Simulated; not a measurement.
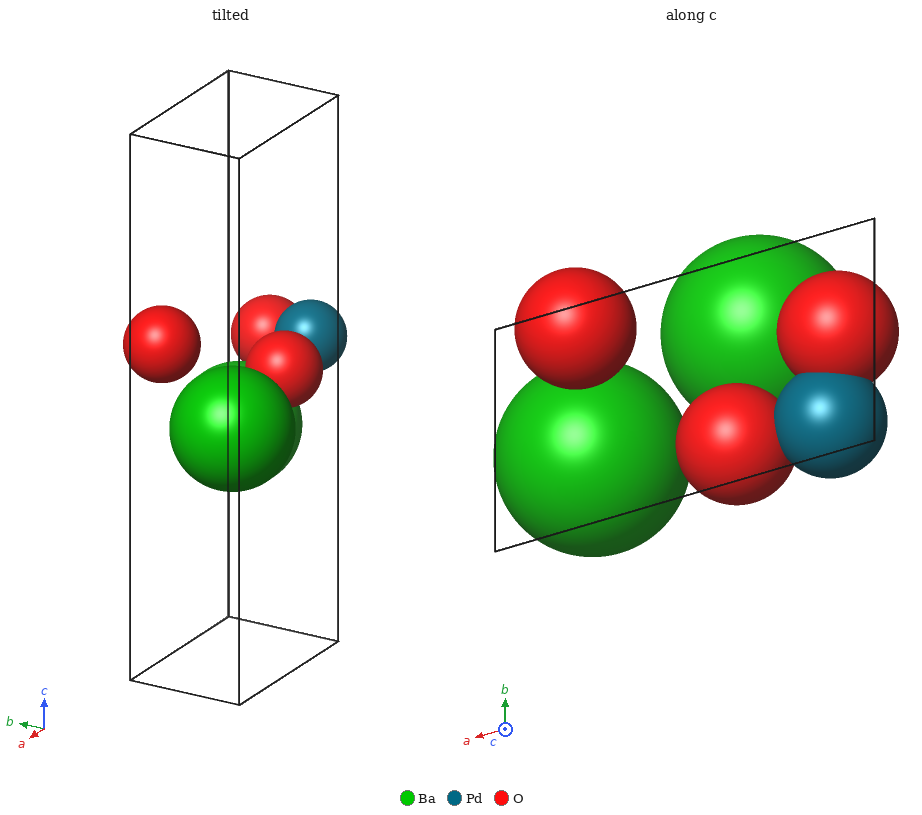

An orthographic space-filling view of the structure, slightly off an axis and along the c axis. One simulation cell is outlined, and atoms on its boundary appear in each equivalent place. Cell: a = 7.175 Å, b = 4.028 Å, c = 16.180 Å, α = 90.00°, β = 90.00°, γ = 106.36°.

Composition: Ba₂PdO₃. The cell comprises 1 formula unit: 2 Ba, 1 Pd, 3 O.

Shown is a slab cut from a bulk structure, with the atoms shaken, as it stood before any relaxation. It was run through an electronic-structure code as a DFT input.

At this level of theory the cell isn't at rest (force components up to 9.1 eV/Å), so its distances can differ from those at equilibrium, the more so the softer the solid.

Timing: the run behind this (6 atoms in its input) took 82 s on one thread (processor not recorded). The program was a development build.
